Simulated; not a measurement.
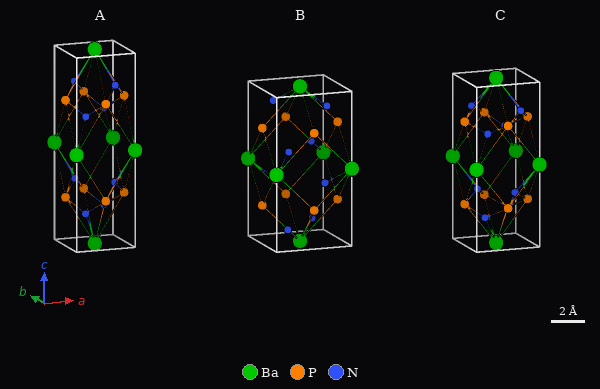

3 geometries from one relaxation of crystalline BaP2N4 (built on the ZnIn2Se4-121 type type), in shuffled order. The picture is a ball-and-stick view of the conventional cell (2 times the calculation's cell), seen slightly off an axis. Lengths and directions refer to the drawn axes.

The calculation used an electronic-structure code, DFT, PBEsol, plane waves, PAW. Settings: plane-wave cutoff 420 eV; k-point mesh 6 × 6 × 6; occupations fermi dirac; smearing width 0.03 eV; no spin polarisation; cell and atoms relaxed; force threshold 0.01 eV/Å; at most 120 steps.

Put them in the order of the run, from the start to the converged end.

Answer. B, C, A. They are steps 0, 5, 19, at +17.682 eV per cell of the calculation, +2.840 eV per cell of the calculation relative to the last. Over 16 accepted moves (19 points after the start) the energy falls by 17.682 eV per cell of the calculation. Largest force component: 4.6 eV/Å at the start, under 0.0001 eV/Å at the end. The pressure goes from −6.00 to 0.00 GPa. The SCF was repeated 3 times at an unchanged geometry on a basis and grid sized afresh for the cell, which shifted the energy by 0.179 eV per cell of the calculation at most. The largest moves relative to the cell, 0.81 Å, are those of N atoms. Ba and P stay in place. The volume changes by −24.1 %, with a = b 5.027 → 3.909 Å (−22.2 %), c 9.896 → 12.431 Å (+25.6 %). Near-neighbour distances that change, for instance: P–P 3.555 → 2.764 Å, N–P 2.257 → 1.669 Å, Ba–N 2.139 → 2.586 Å, Ba–P 3.527 → 3.671 Å. New bonds form, among them: N–P (2.26 → 1.67 Å). Bond angles that change, for instance: Ba–P–Ba 90.9° → 64.3°, Ba–P–Ba 119.5° → 135.8°. The space group stays I-42m (No. 121).

The PBEsol relaxation behind this (7 atoms in its input) needed 64 s (wall time) on 4 threads of Arm Neoverse V1, with a peak memory of 0.5 GiB. The command was `dft run input.yaml --threads 4 --pin off --max-ram 4608MiB --backend cpu --events-out ev --progress --plain --runs-dir out`. The host was shared, and the program was a development build.
